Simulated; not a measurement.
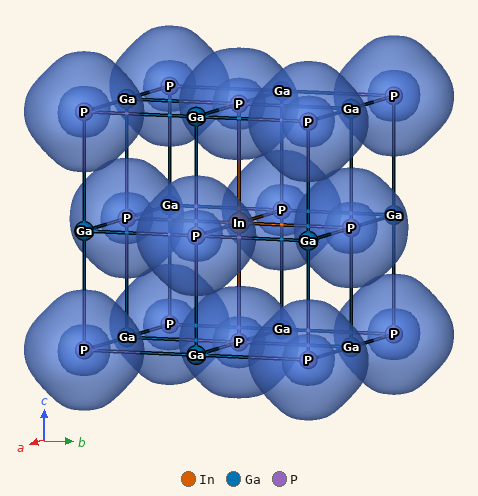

Figure 1: InGa$_{3}$P$_{4}$. Isosurface of the ELF at 0.6 (blue), seen slightly off an axis. Core shells and regions of very low density are left out. Sticks mark near contacts.

Space group Pm-3m; a structure generated by program, which may or may not match a known phase.

The calculation used an electronic-structure code, DFT PBE, scalar-relativistic, plane waves, PAW.

Core electrons are frozen (PAW), and the valence fields are smoothed inside the atomic spheres.

> Where are the electrons localised?

The surface consists of four regions on P in which the atom's valence shell and bonds are merged, counted in one cell of 8 atoms. Regions shared between cells count once. Along the contacts the grid gives the following. In–P (2.64 Å): the ELF peaks at about 0.85 in the valence shell of P, 0.8 Å from its nucleus, and is about 0.45 at the midpoint. Ga–P (2.64 Å): the ELF peaks at about 0.85 in the valence shell of P, 1.0 Å from its nucleus, and is about 0.60 at the midpoint.

The PBE cell relaxation behind this (8 atoms in its input) took 35 s (wall time) on one thread of Intel Xeon 6975P-C (Granite Rapids), with a peak memory of 0.56 GiB. The host was shared, and the program was a development build.
